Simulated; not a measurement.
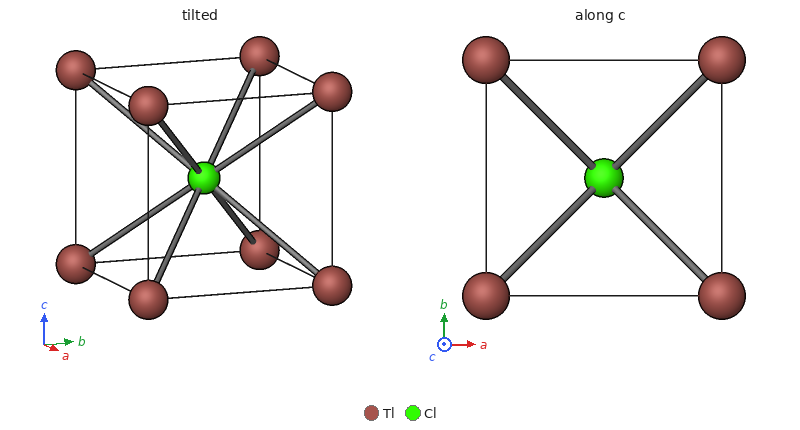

View slightly off an axis and along the c axis, drawn as a ball-and-stick model. The conventional unit cell is outlined; an atom on or near a face, edge or corner is repeated at each equivalent position.

TlCl, caesium chloride (CsCl, B2) type, space group Pm-3m (No. 221), a = 3.839 Å, b = 3.839 Å, c = 3.839 Å, α = 90.00°, β = 90.00°, γ = 90.00°. Provenance: a structure type filled with these elements by a generator (whether the compound takes this form wasn't checked). Earlier steps of the study may have refined or changed the cell and positions. The program was used for an electronic-structure calculation on it.

This one geometry was computed with an electronic-structure code (DFT, plane waves, PAW) at five levels of theory: PBE0, PBE with spin-orbit coupling, HSE06, r2SCAN and PBE. It was relaxed beforehand with r2SCAN.

### How does the band gap change with the level of theory?

PBE with spin-orbit coupling: a gap of 1.62 eV, indirect; PBE: a gap of 2.08 eV, direct; r2SCAN: a gap of 2.51 eV, direct; HSE06: a gap of 2.85 eV, direct; PBE0: a gap of 3.50 eV, direct.

### Collect the results in a table.

| level | cutoff (eV) | k-mesh of the run's cell | gap (eV) | pressure (GPa) |
| --- | --- | --- | --- | --- |
| PBE0 | 420 | 4×4×4 | 3.50 | 0.8 |
| PBE with spin-orbit coupling | 420 | 6×6×6 | 1.62 | 1.0 |
| HSE06 | 420 | 4×4×4 | 2.85 | 0.9 |
| r2SCAN | 500 | 6×6×6 | 2.51 | 0.0 |
| PBE | 420 | 6×6×6 | 2.08 | 1.2 |

Gaps are taken on the k-mesh, the band path or extra points of each run.

Timing: 5 timed runs behind this (inputs of 2 atoms) needed 1.1 to 24 s of wall time each (median 4.4 s), on 2 threads of Intel Xeon Platinum 8488C (Sapphire Rapids). Among them: PBE band structure, 1.1 s; r2SCAN single point, 1.6 s; HSE06 single point, 20 s; PBE0 single point, 24 s. The times give a sense of scale, and aren't a controlled comparison. The hosts were shared, and the program was a development build.
